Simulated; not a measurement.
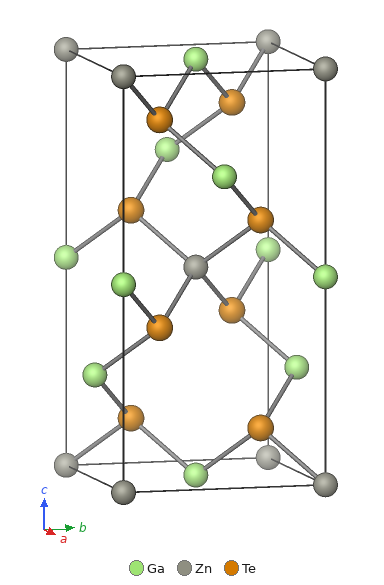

Ball-and-stick representation of a periodic structure, projected slightly off an axis. The conventional unit cell is drawn as a box. Cell: a = 6.00 Å, b = 6.00 Å, c = 11.99 Å, α = 90.00°, β = 90.00°, γ = 90.00°.

The picture shows a generated cell, made by putting these elements into a known structure type (the compound may or may not exist in this form); the geometry isn't optimised. It was run through an electronic-structure code as a DFT input.

**Give a description of the structure.**

Formula: ZnGa2Te4. Symmetry: I-4 (No. 82), body-centred tetragonal lattice. The cell has 14 atoms, namely 2 Zn, 4 Ga, 8 Te. The coordination shell of Ga holds four Te in a tetrahedral arrangement at about 2.6 Å. The Zn atoms are each bonded to four Te in a tetrahedral arrangement at about 2.6 Å. The Te atoms are each bonded to two Ga and one Zn in a trigonal pyramidal arrangement (about 2.6 Å to Ga, 2.6 Å to Zn). The bonds build a three-dimensional framework.

Level of theory and settings: unnamed code, DFT, PAW plane waves, r2SCAN, a cutoff energy of 500 eV, k-points about 0.23 Å⁻¹ apart, Gaussian smearing of 0.015 eV, no spin polarisation.

**Does it come out as a metal, or with a gap?**

A semiconductor at this level, with a gap of 1.52 eV on the k-mesh.

**What charge does Bader's analysis assign to each element?**

Zn +0.58 e; Ga +0.72 e; Te -0.50 e.

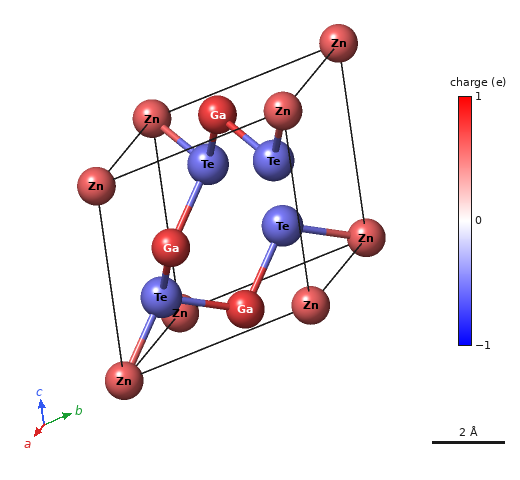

The atoms coloured by those charges. The run's cell of 7 atoms is drawn, so axes and origin can differ from the first picture.

**Can this geometry be taken as optimised?**

No. The largest force is 0.72 eV/Å, on Te. The pressure is 2.1 GPa, so the cell would expand.

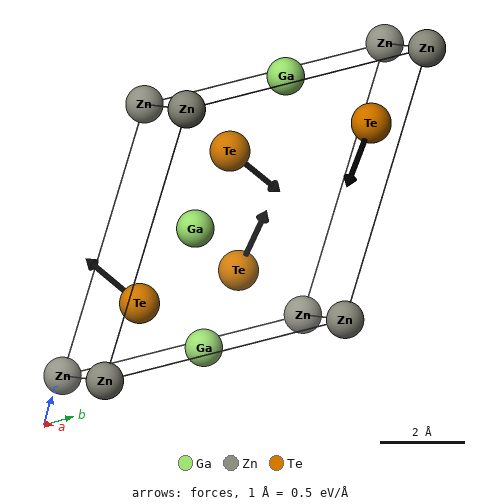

The forces as arrows. The run's cell of 7 atoms is drawn, so axes and origin can differ from the first picture.

The run behind this (7 atoms in its input) took 4.4 min (wall time) on one thread (processor not recorded). The program was a development build.
